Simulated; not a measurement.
System: AlGaP₂ (ordered alloy on zincblende lattice), space group P-4m2 (No. 115), 4 atoms in the cell, relaxed with r2SCAN; a = 3.868 Å, c = 5.459 Å (tetragonal axes). Starting point: HSE06, built-in PAW set, no spin polarisation, no spin-orbit coupling, 4×4×4 k mesh, 420 eV cutoff, fixed occupations. Many-body step: G0W0 with empty bands 447, screening cutoff 180 eV and frequency treatment contour deformation.

In HSE06 the smallest gap over these k points is 2.30 eV, with direct gaps of 2.35 eV at Γ, 3.54 eV at R and 4.87 eV at M.

**What does G0W0 give?**

Over the k points that were corrected, the smallest gap goes from 2.30 eV in HSE06 (Γ to M) to 2.58 eV in G0W0 (Γ to M), a change of +0.28 eV (+12 %). Counted from the valence top, the lowest empty level moves by +0.29 eV at Γ, +0.36 eV at R and +0.28 eV at M; over the 7 points that were corrected the shifts run from +0.28 to +0.36 eV: a spread of 0.08 eV on a mean of 0.32 eV, so one scissor shift describes this level only roughly. Only two empty levels a point were corrected, so a higher one could drop under them. Down to 2.6 eV under the top, the filled levels keep their depth under the top to within 0.06 eV.

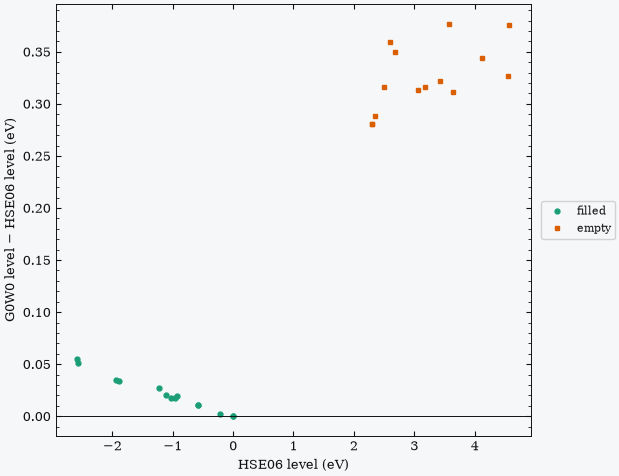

Change of each level from HSE06 to G0W0 against its HSE06 energy, both sets counted from their own valence top.

```csv
k point,HSE06 direct gap (eV),G0W0 direct gap (eV)
Γ,2.35,2.64
R,3.54,3.88
M,4.87,5.10
```

The filled d shell of Ga makes GW gaps converge slowly, so they lie under their value at the basis limit. The k mesh is thin for GW. The PAW data sets were made with another functional. The cell was built by a generator and needn't be a form met in nature. Bands, cutoffs and mesh are finite, so these values aren't at the basis limit.

The run behind this (4 atoms in its input) took 59 s on one NVIDIA H100 GPU, with 2 threads of AMD EPYC 7R13 (Zen 3). The host was shared, so the time is rough. The program was a development build.
